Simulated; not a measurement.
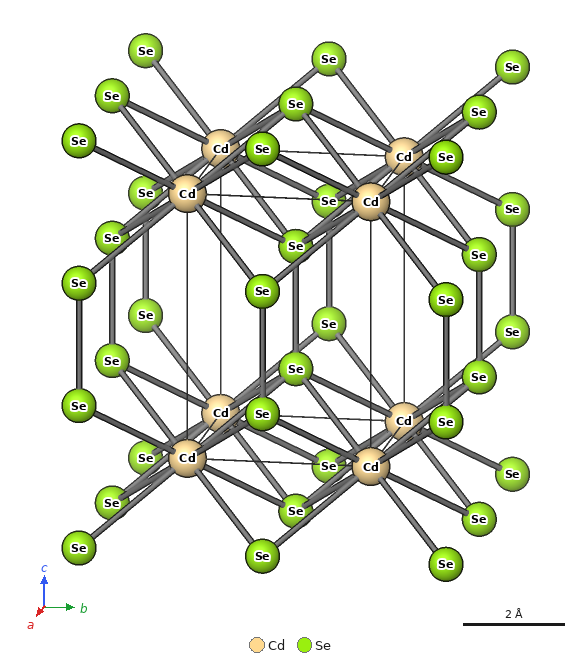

Crystal structure, ball-and-stick style, seen slightly off an axis. Thin lines show the conventional unit cell, with boundary atoms drawn in all their periodic places. Some neighbours outside the box are added. Cell: a = 3.72 Å, b = 3.72 Å, c = 5.45 Å, α = 90.00°, β = 90.00°, γ = 90.00°.

Origin of the cell: a structure type filled with these elements by a generator (whether the compound takes this form wasn't checked). Earlier steps of the study may have refined or changed the cell and positions. It went into a calculation with the program.

What structure is drawn here?

Answer. Formula: CdSe2. It belongs to space group P4/mmm (No. 123) and has a primitive tetragonal lattice. With Z = 1, the cell contains 1 Cd, 2 Se. Each Cd atom is coordinated by eight Se in a distorted cubic arrangement at about 3.0 Å. The neighbours of Se are four Cd and one Se (about 3.0 Å to Cd, 2.5 Å to Se). The bonds build a three-dimensional framework.

Setup: DFT PBE, scalar-relativistic, plane waves, PAW; E_cut = 420 eV, k-grid 12×12×10, Gaussian smearing of 0.1 eV, no spin polarisation.

What does the calculation say: metal or gapped?

Answer. No gap: in this calculation bands cross the Fermi level.

What are the atomic charges by Bader's partition?

Answer. Cd +0.75 e; Se -0.38 e.

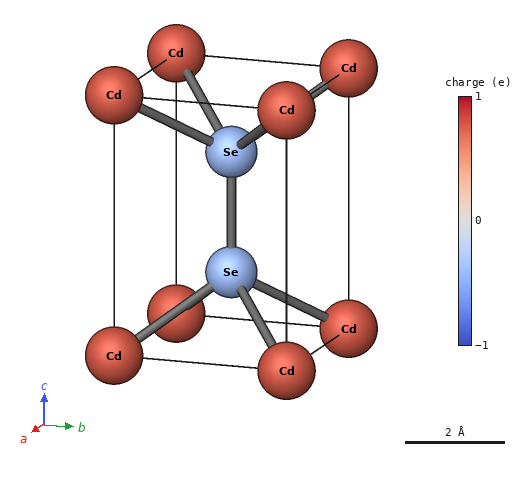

The atoms coloured by those charges. The run's cell of 3 atoms is drawn.

Has the structure come to rest?

Answer. Yes. All forces vanish to within 0.01 eV/Å. The pressure is 0.0 GPa, close to zero.

The PBE single point behind this (3 atoms in its input) needed 1.8 min on one thread of Arm Neoverse N1, with a peak memory of 0.65 GiB. Launch command: `dft run input.yaml --threads 1 --pin off --max-ram 2048MiB --backend cpu --events-out ev --progress --plain --runs-dir out`. The host was shared, and the program was a development build.
